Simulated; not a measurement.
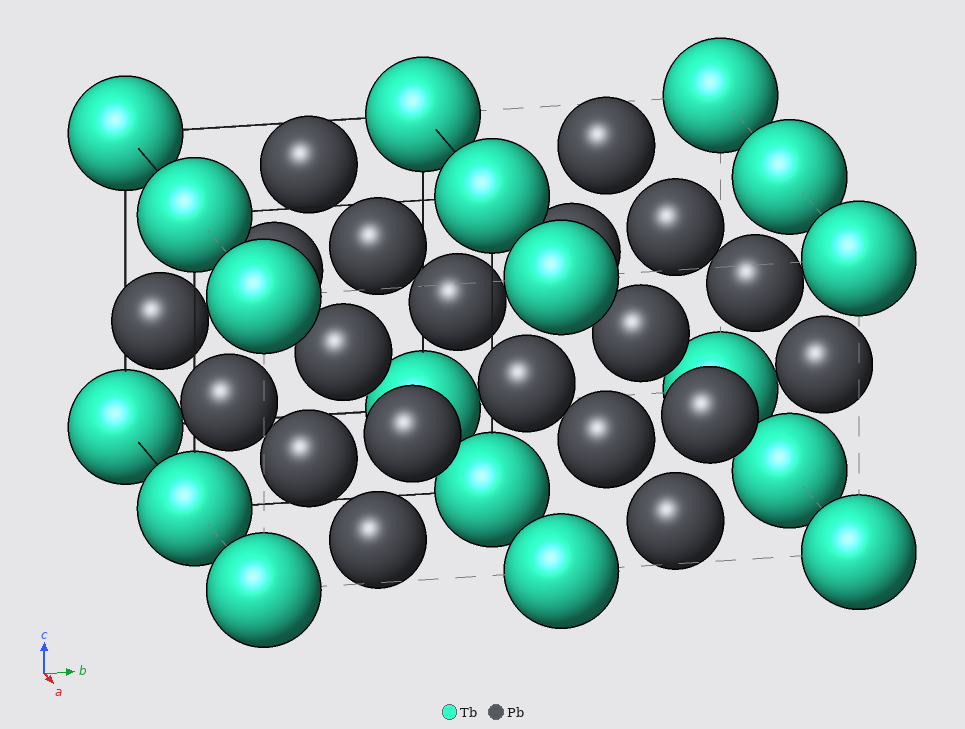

An orthographic spheres-only view of the structure, slightly off an axis. The structure is repeated 2×2×1 times; solid lines mark one conventional unit cell.

Give a description of the structure.

Chemical formula TbPb3. Its lattice is primitive cubic, its space group Pm-3m (No. 221). It adopts the structure known as Cu₃Au (L1₂) type. Content of the cell: 1 Tb, 3 Pb (Z = 1). Tb is linked to twelve Pb in a cuboctahedral arrangement. The coordination shell of Pb holds eight Pb and four Tb in a cuboctahedral arrangement.

The model was built from a structure type known for this compound. The cell was then strained or its atoms displaced on purpose. The program was used for an electronic-structure calculation on it.

Run time: the PBE single point behind this (4 atoms in its input) took 95 s of wall time on 2 threads of Arm Neoverse V2, with a peak memory of 0.92 GiB. The host was shared, so the time is rough. The program was a development build.
